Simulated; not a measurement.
## Molecular dynamics, with input and output: B9BrN9 (part 1 of 5)

B9BrN9 (slab, 19 atoms in the cell), computed with DFT PBE, scalar-relativistic, plane waves, PAW, spin-polarised.

It belongs to a series of runs on one base structure; here: dynamics from the start. Figures and captions count atoms from 1; the log counts them from 0 in places.

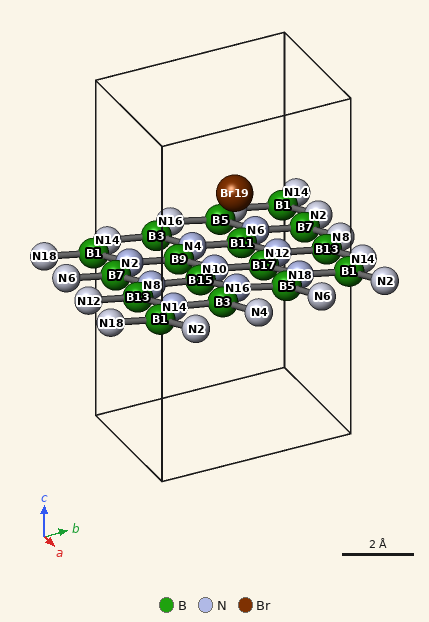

The input geometry (ball-and-stick view of the cell of the calculation, with the vacuum cut short, seen slightly off an axis; neighbours outside the cell are drawn fainter; atoms are numbered from 1 in the order of the input).

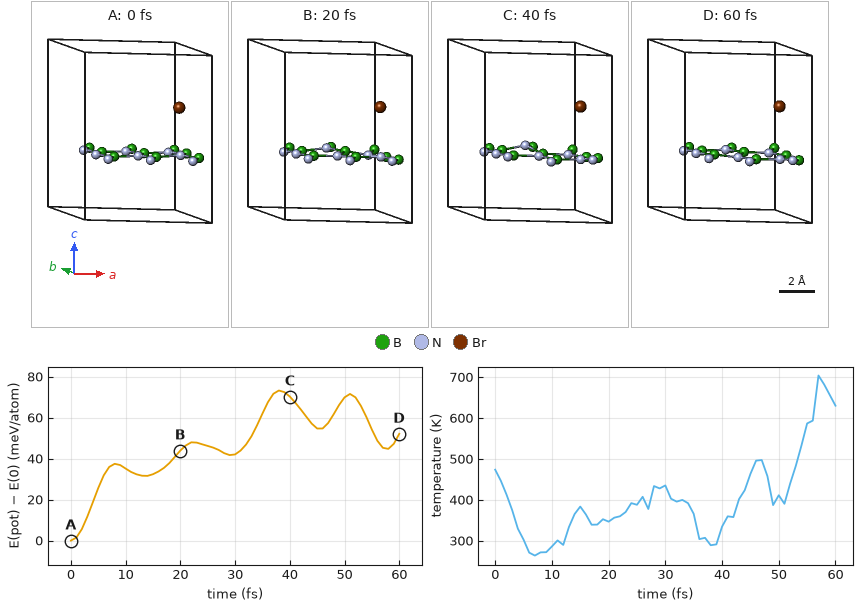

Frames of the molecular dynamics (ball-and-stick, simulation cell, with the vacuum cut short, seen slightly off an axis) above the curves, on which the letters mark them. The trajectory kept here has 61 frames over 60 fs. The temperature starts at 474 K, ranges from 264 to 704 K and averages 447 K over the second half. The potential energy ends 52.1 meV/atom above its first value. With the common drift removed, the root-mean-square displacement is 0.11 Å, and N16 has moved furthest (0.23 Å).

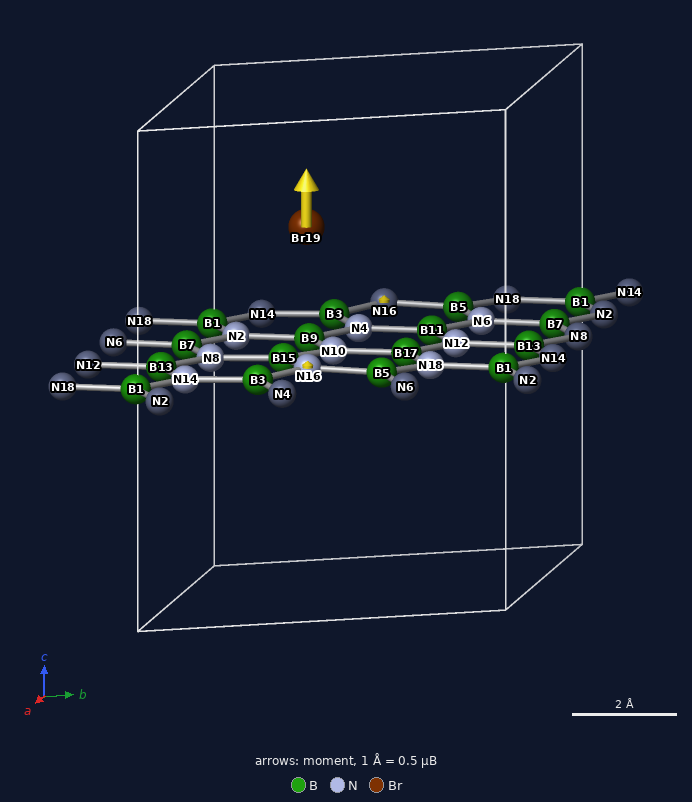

Magnetic moments of the sites as yellow arrows (ball-and-stick view of the cell of the calculation, with the vacuum cut short, seen slightly off an axis; neighbours outside the cell are drawn fainter; atoms are numbered from 1 in the order of the input); small moments hardly show. The run is collinear, so the axis drawn is arbitrary. Site moments: Br19 (0.58 μB); N16 (0.07 μB). They are counted near the atoms and needn't add up to the moment of the cell.

These pictures come from the run below.

Input file:
```yaml
crystal:
  lattice:
    - [7.53, 0.0, 0.0]
    - [-3.765, 6.521171, 0.0]
    - [0.0, 0.0, 11.0]
  atoms:
    - { symbol: B, position: [-0.00864722, -0.00723593, 0.08578186] }
    - { symbol: "N", position: [0.21345079, 0.1038157, 0.08560925] }
    - { symbol: B, position: [-0.0075387, 0.32480634, 0.08989884] }
    - { symbol: "N", position: [0.21352017, 0.43717885, 0.08661588] }
    - { symbol: B, position: [-0.00751116, 0.66180674, 0.09003374] }
    - { symbol: "N", position: [0.21353636, 0.77044724, 0.08667371] }
    - { symbol: B, position: [0.32458023, -0.00726933, 0.08576592] }
    - { symbol: "N", position: [0.54651974, 0.10353984, 0.08538086] }
    - { symbol: B, position: [0.3245705, 0.32598451, 0.08573712] }
    - { symbol: "N", position: [0.54647819, 0.43707869, 0.08537283] }
    - { symbol: B, position: [0.32450714, 0.65929941, 0.0868933] }
    - { symbol: "N", position: [0.54650814, 0.77030961, 0.0858994] }
    - { symbol: B, position: [0.65768875, -0.00733406, 0.08615021] }
    - { symbol: "N", position: [0.88012032, 0.103775, 0.08590419] }
    - { symbol: B, position: [0.65523085, 0.32463214, 0.08905391] }
    - { symbol: "N", position: [0.88016239, 0.43712093, 0.09377358], spin: 0.13 }
    - { symbol: B, position: [0.65766589, 0.65914588, 0.08621486] }
    - { symbol: "N", position: [0.88011502, 0.77053137, 0.08595481] }
    - { symbol: Br, position: [0.867741, 0.43111345, 0.34510404], spin: 0.53 }
magnetization:
  spin_polarized: true
basis:
  ecutwfc: 420.0
kpoints:
  mp_grid: { grid: [2, 2, 1] }
hamiltonian:
  xc: pbe
scf:
  occupations: { method: fermi_dirac, width: 0.05 }
  lower_state_search: "off"
md:
  timestep: 1
  n_steps: 60
  ensemble: nvt_langevin
  temperature: 500.0
  initial_velocities: maxwell_boltzmann
  seed: 838547
  friction: 0.02
```

Command:
```bash
dft run input.yaml --threads 1 --pin off --max-ram 3072MiB --backend cpu --events-out ev --progress --plain --runs-dir out
```

Log:
```
Warning: md: disabling space-group detection — thermal motion breaks the input geometry's symmetry, so no spatial operation reduces the k-mesh or symmetrises the density; time reversal is kept, so that k and −k are solved as one point where they differ and the mesh holds both, and exact exchange and, on two spinor components, a DFT+U term hold to it where the run has them: on two components no moment then forms, and a state that bears one, which a typed moment (crystal.atoms[].spin; refused beside efield: under a hybrid functional) reaches, can lie lower, under hf by electronvolts; crystal.symmetry.detect: false (a key that needs symmetry detection or time reversal refuses this as the deck is read) with time_reversal: false beside it drops time reversal too
Engine: dft, aarch64-unknown-linux-gnu
Pseudopotentials: kind: paw
Pseudopotential: B, paw, valence charge 3, recommended cutoff 420 eV (normal), B.paw
Pseudopotential: N, paw, valence charge 5, recommended cutoff 420 eV (normal), N.paw
Pseudopotential: Br, paw, valence charge 7, recommended cutoff 420 eV (normal), Br.paw
Functional definition: PBE
  parameter kappa = 0.804
  parameter beta = 0.06672455060314922
  exchange = pbe_x(kappa = kappa, mu = beta*pi^2/3)
  correlation = pbe_c(beta = beta)
Crystal: 19 atoms, lattice volume = 540.149 Å³
Basis set: ecut = 420 eV, 10609 PW (Γ), exchange–correlation on 108×108×150 points (8 copies of the dense FFT grid, shifted against one another)
Bands: 59, of which v1, the nominal top of the filled ones, is band 40 counted from 1 (39 counted from 0)
Symmetry: 1 space group operations
k-points: 4
Non-local potential: B, projectors of the file, l = 0: 2, l = 1: 2, l = 2: 1
Non-local potential: N, projectors of the file, l = 0: 2, l = 1: 2, l = 2: 1
Non-local potential: Br, projectors of the file, l = 0: 2, l = 1: 2, l = 2: 2
PAW form: soft (Blöchl's): semilocal exchange-correlation on the pseudo side does not see the compensation charge
PAW one-centre angular grid: B, 110 points (default); XC on 64 Gauss nodes
PAW one-centre angular grid: N, 110 points (default); XC on 64 Gauss nodes
PAW one-centre angular grid: Br, 110 points (default); XC on 64 Gauss nodes
Initial density: superposition of atomic densities (neutral atoms: chi_scale 0, normalization atom)
Starting moments: Σ|m| = 0.66 μB on 2 of 19 sites
Initial wavefunctions: pseudopotential atomic-orbital guess
Functional: x = pbe(κ = 0.804, μ = 0.2195149727645171), c = pbe(β = 0.06672455060314922)
SCF iter   1: F=—  HF=-7680.116000 eV  |F-HF|=—  |Δ(HF+E_count)|=         —  Δρ=4.67e-2 (↑4.57e-2 ↓4.67e-2)  dr2=4.71e1  dr2_m=1.19e-1  M=0.991 μB ∫|m|=1.016 μB  β_m=0.30  ethr=3.10e-3  ⟨swp⟩=8.8  Hψ=2560  notcnv=0  defer=32
preconditioner: auto → Resta (q_TF=auto, 1.980 Å⁻¹)  ε∞=1.8  [insulator: Δε(μ)=0.232 eV  Ē_g=16.144 eV  σ=0.050 eV  W_gap=0.82  n_scr=72 (ndim 8)  ℏωp=14.2 eV  f_vac=0.552  D(μ)=4.06/eV (n_scr^D=22)  ε∞_Penn≈1.8  vacuum switching on, ρ_ref=1.9e-2 e/Å³]
spin=Collinear: Resta preconditioning applied to the charge; magnetization (m = ρ↑ − ρ↓) channel mixes plain (no charge-response kernel on spin).
SCF iter   2: F=—  HF=-7667.425408 eV  |F-HF|=—  |Δ(HF+E_count)|=    1.27e1  Δρ=2.26e-2 (↑2.16e-2 ↓2.26e-2)  dr2=9.96e0  dr2_m=7.51e-2  M=0.999 μB ∫|m|=1.021 μB  β_m=1.00  ethr=3.10e-3  ⟨swp⟩=3.1  Hψ=1090  notcnv=0  defer=104
SCF iter   3: F=—  HF=-7664.464398 eV  |F-HF|=—  |Δ(HF+E_count)|=    2.96e0  Δρ=1.17e-2 (↑1.11e-2 ↓1.17e-2)  dr2=1.69e0  dr2_m=9.34e-3  M=0.991 μB ∫|m|=1.046 μB  β_m=0.30  ethr=3.10e-3  ⟨swp⟩=3.8  Hψ=942  notcnv=0  defer=100
SCF iter   4: F=—  HF=-7663.972719 eV  |F-HF|=—  |Δ(HF+E_count)|=   4.92e-1  Δρ=2.50e-3 (↑2.50e-3 ↓2.06e-3)  dr2=8.76e-2  dr2_m=2.67e-3  M=0.998 μB ∫|m|=1.058 μB  β_m=0.30  ethr=2.14e-3  ⟨swp⟩=3.8  Hψ=920  notcnv=0  defer=102
SCF iter   5: F=—  HF=-7663.971153 eV  |F-HF|=—  |Δ(HF+E_count)|=   1.57e-3  Δρ=1.66e-3 (↑1.54e-3 ↓1.66e-3)  dr2=1.81e-2  dr2_m=3.91e-3  M=0.994 μB ∫|m|=1.057 μB  β_m=0.30  ethr=1.11e-4  ⟨swp⟩=2.0  Hψ=555  notcnv=0  defer=102
SCF iter   6: F=—  HF=-7663.977123 eV  |F-HF|=—  |Δ(HF+E_count)|=   5.97e-3  Δρ=1.01e-3 (↑8.90e-4 ↓1.01e-3)  dr2=5.44e-3  dr2_m=2.49e-3  M=0.995 μB ∫|m|=1.060 μB  β_m=0.30  ethr=2.29e-5  ⟨swp⟩=2.1  Hψ=652  notcnv=0  defer=102
SCF iter   7: F=—  HF=-7663.979671 eV  |F-HF|=—  |Δ(HF+E_count)|=   2.55e-3  Δρ=5.59e-4 (↑5.17e-4 ↓5.59e-4)  dr2=1.99e-4  dr2_m=1.38e-3  M=0.995 μB ∫|m|=1.062 μB  β_m=0.30  ethr=6.89e-6  ⟨swp⟩=2.0  Hψ=635  notcnv=0  defer=102
Mixer restart at iter 7: flushing history
spin-set hold released at iteration 7 (site moments contracting): the magnetisation degrees of freedom join the quasi-Newton model from the next iteration; the mixer history was flushed
SCF iter   8: F=—  HF=-7663.980228 eV  |F-HF|=—  |Δ(HF+E_count)|=   5.56e-4  Δρ=4.36e-4 (↑4.04e-4 ↓4.36e-4)  dr2=7.38e-5  dr2_m=8.54e-4  M=0.996 μB ∫|m|=1.064 μB  β_m=0.65  ethr=2.51e-7  ⟨swp⟩=2.0  Hψ=689  notcnv=0  defer=102
SCF iter   9: F=—  HF=-7663.980935 eV  |F-HF|=—  |Δ(HF+E_count)|=   7.07e-4  Δρ=1.12e-4 (↑9.50e-5 ↓1.12e-4)  dr2=1.28e-4  dr2_m=2.05e-5  M=0.996 μB ∫|m|=1.070 μB  β_m=0.59  ethr=9.34e-8  ⟨swp⟩=3.1  Hψ=881  notcnv=0  defer=102
SCF iter  10: F=—  HF=-7663.980915 eV  |F-HF|=—  |Δ(HF+E_count)|=   1.95e-5  Δρ=2.61e-5 (↑2.28e-5 ↓2.61e-5)  dr2=3.18e-6  dr2_m=2.25e-6  M=0.997 μB ∫|m|=1.071 μB  β_m=0.68  ethr=9.34e-8  ⟨swp⟩=2.0  Hψ=681  notcnv=0  defer=102
SCF iter  11: F=—  HF=-7663.980973 eV  |F-HF|=—  |Δ(HF+E_count)|=   5.74e-5  Δρ=1.37e-5 (↑1.37e-5 ↓9.86e-6)  dr2=1.28e-6  dr2_m=5.47e-7  M=0.997 μB ∫|m|=1.071 μB  β_m=0.66  ethr=4.02e-9  ⟨swp⟩=2.2  Hψ=684  notcnv=0  defer=102
SCF iter  12: F=—  HF=-7663.980973 eV  |F-HF|=—  |Δ(HF+E_count)|=   1.80e-7  Δρ=4.40e-6 (↑4.40e-6 ↓4.27e-6)  dr2=2.09e-7  dr2_m=5.83e-8  M=0.997 μB ∫|m|=1.072 μB  β_m=0.70  ethr=1.62e-9  ⟨swp⟩=2.0  Hψ=688  notcnv=0  defer=102
SCF iter  13: F=—  HF=-7663.980973 eV  |F-HF|=—  |Δ(HF+E_count)|=   5.31e-8  Δρ=3.42e-6 (↑1.54e-6 ↓3.42e-6)  dr2=1.16e-7  dr2_m=1.47e-8  M=0.997 μB ∫|m|=1.072 μB  β_m=0.60  ethr=1.27e-10  ⟨swp⟩=5.0  Hψ=1527  notcnv=0
iter 14 did not close the SCF: its close was put off for a magnetic moment that had not settled (scf_convergence_deferred on its scf_iter line)
SCF iter  14: F=-7663.980973 eV  HF=-7663.980973 eV  |F-HF|=1.18e-9  |Δ(HF+E_count)|=   1.26e-8  Δρ=8.80e-7 (↑8.03e-7 ↓8.80e-7)  dr2=2.45e-9  dr2_m=3.06e-9  M=0.997 μB ∫|m|=1.072 μB  β_m=0.67  ethr=1.27e-10  ⟨swp⟩=4.0  Hψ=1364  notcnv=0
SCF iter  15: F=-7663.980973 eV  HF=-7663.980973 eV  |F-HF|=9.10e-10  |Δ(HF+E_count)|=   3.68e-9  Δρ=4.93e-7 (↑2.34e-7 ↓4.93e-7)  dr2=1.52e-9  dr2_m=4.41e-10  M=0.997 μB ∫|m|=1.072 μB  ethr=3.10e-12  ⟨swp⟩=1.5  Hψ=1201  notcnv=0
SCF 1 converged in 15 iterations: F = -7663.980973 eV  dr2 = 1.52e-9
  greatest PAW one-centre occupation: 0.923 electrons in one spin orbital (limit 2), on the Br atom at site 18 (counted from 0), in its partial waves of l = 0
md step     0: t =     0.00 fs  T =   473.7 K  F+E_penalty+E_count = -7663.98097278 eV  E_kin = 1.163340 eV  (15 SCF iters)
Initial density: handed on by an earlier stage of this run
Starting moments: Σ|m| = 0.66 μB on 2 of 19 sites; this step starts from the density that it was given
Initial wavefunctions: those handed on with the density
iter 1 solved again at ethr=2.37e-5 eV; its pass at ethr=3.10e-3 eV (dr2=1.87e-2 eV) is discarded
SCF iter   1: F=—  HF=-7663.959068 eV  |F-HF|=—  |Δ(HF+E_count)|=         —  Δρ=9.00e-4 (↑8.87e-4 ↓9.00e-4)  dr2=1.88e-2  dr2_m=9.42e-5  M=0.996 μB ∫|m|=1.071 μB  β_m=0.30  ethr=2.37e-5  ⟨swp⟩=4.5  Hψ=2190  notcnv=0
preconditioner: auto → Resta (q_TF=auto, 1.980 Å⁻¹)  ε∞=2.0  [insulator: Δε(μ)=0.512 eV  Ē_g=13.979 eV  σ=0.050 eV  W_gap=0.99  n_scr=72 (ndim 8)  ℏωp=14.2 eV  f_vac=0.591  D(μ)=0.16/eV (n_scr^D=0)  ε∞_Penn≈2.0  vacuum switching on, ρ_ref=1.4e-2 e/Å³]
spin=Collinear: Resta preconditioning applied to the charge; magnetization (m = ρ↑ − ρ↓) channel mixes plain (no charge-response kernel on spin).
SCF iter   2: F=—  HF=-7663.954721 eV  |F-HF|=—  |Δ(HF+E_count)|=   4.35e-3  Δρ=5.37e-4 (↑5.32e-4 ↓5.37e-4)  dr2=4.94e-3  dr2_m=4.20e-5  M=0.996 μB ∫|m|=1.071 μB  β_m=0.45  ethr=2.37e-5  ⟨swp⟩=2.0  Hψ=693  notcnv=0
SCF iter   3: F=—  HF=-7663.953451 eV  |F-HF|=—  |Δ(HF+E_count)|=   1.27e-3  Δρ=1.68e-4 (↑1.51e-4 ↓1.68e-4)  dr2=2.98e-4  dr2_m=8.62e-6  M=0.996 μB ∫|m|=1.071 μB  β_m=0.50  ethr=6.25e-6  ⟨swp⟩=2.0  Hψ=692  notcnv=0
[...]
md step     1: t =     1.00 fs  T =   446.5 K  F+E_penalty+E_count = -7663.95324799 eV  E_kin = 1.096605 eV  (9 SCF iters)
[... from here on the SCF iterations and repeated set-up lines of each step are left out, up to the last step ...]
md step     2: t =     2.00 fs  T =   412.7 K  F+E_penalty+E_count = -7663.87471308 eV  E_kin = 1.013685 eV  (9 SCF iters)
md step     3: t =     3.00 fs  T =   374.7 K  F+E_penalty+E_count = -7663.75910120 eV  E_kin = 0.920123 eV  (9 SCF iters)
md step     4: t =     4.00 fs  T =   329.4 K  F+E_penalty+E_count = -7663.62709379 eV  E_kin = 0.808997 eV  (9 SCF iters)
md step     5: t =     5.00 fs  T =   302.8 K  F+E_penalty+E_count = -7663.49335908 eV  E_kin = 0.743602 eV  (9 SCF iters)
md step     6: t =     6.00 fs  T =   270.9 K  F+E_penalty+E_count = -7663.37603292 eV  E_kin = 0.665346 eV  (9 SCF iters)
md step     7: t =     7.00 fs  T =   263.7 K  F+E_penalty+E_count = -7663.29817711 eV  E_kin = 0.647730 eV  (9 SCF iters)
md step     8: t =     8.00 fs  T =   271.6 K  F+E_penalty+E_count = -7663.26916984 eV  E_kin = 0.667016 eV  (9 SCF iters)
md step     9: t =     9.00 fs  T =   272.0 K  F+E_penalty+E_count = -7663.28060425 eV  E_kin = 0.668117 eV  (9 SCF iters)
md step    10: t =    10.00 fs  T =   286.0 K  F+E_penalty+E_count = -7663.31333799 eV  E_kin = 0.702445 eV  (9 SCF iters)
md step    11: t =    11.00 fs  T =   300.8 K  F+E_penalty+E_count = -7663.34492421 eV  E_kin = 0.738801 eV  (10 SCF iters)
md step    12: t =    12.00 fs  T =   289.8 K  F+E_penalty+E_count = -7663.36672997 eV  E_kin = 0.711695 eV  (10 SCF iters)
md step    13: t =    13.00 fs  T =   333.3 K  F+E_penalty+E_count = -7663.37966342 eV  E_kin = 0.818684 eV  (10 SCF iters)
md step    14: t =    14.00 fs  T =   365.2 K  F+E_penalty+E_count = -7663.38104450 eV  E_kin = 0.896790 eV  (10 SCF iters)
md step    15: t =    15.00 fs  T =   383.5 K  F+E_penalty+E_count = -7663.36569221 eV  E_kin = 0.941904 eV  (10 SCF iters)
md step    16: t =    16.00 fs  T =   364.1 K  F+E_penalty+E_count = -7663.34041705 eV  E_kin = 0.894236 eV  (10 SCF iters)
md step    17: t =    17.00 fs  T =   339.2 K  F+E_penalty+E_count = -7663.30723481 eV  E_kin = 0.832965 eV  (10 SCF iters)
md step    18: t =    18.00 fs  T =   339.5 K  F+E_penalty+E_count = -7663.26187362 eV  E_kin = 0.833775 eV  (9 SCF iters)
md step    19: t =    19.00 fs  T =   352.6 K  F+E_penalty+E_count = -7663.20445261 eV  E_kin = 0.865998 eV  (9 SCF iters)
md step    20: t =    20.00 fs  T =   346.7 K  F+E_penalty+E_count = -7663.14585187 eV  E_kin = 0.851428 eV  (9 SCF iters)
```

Cost: the PBE dynamics run behind this (19 atoms in its input) took 21 min on one thread of Arm Neoverse V1, with a peak memory of 0.91 GiB. The host was shared with other jobs. The program was a development build.
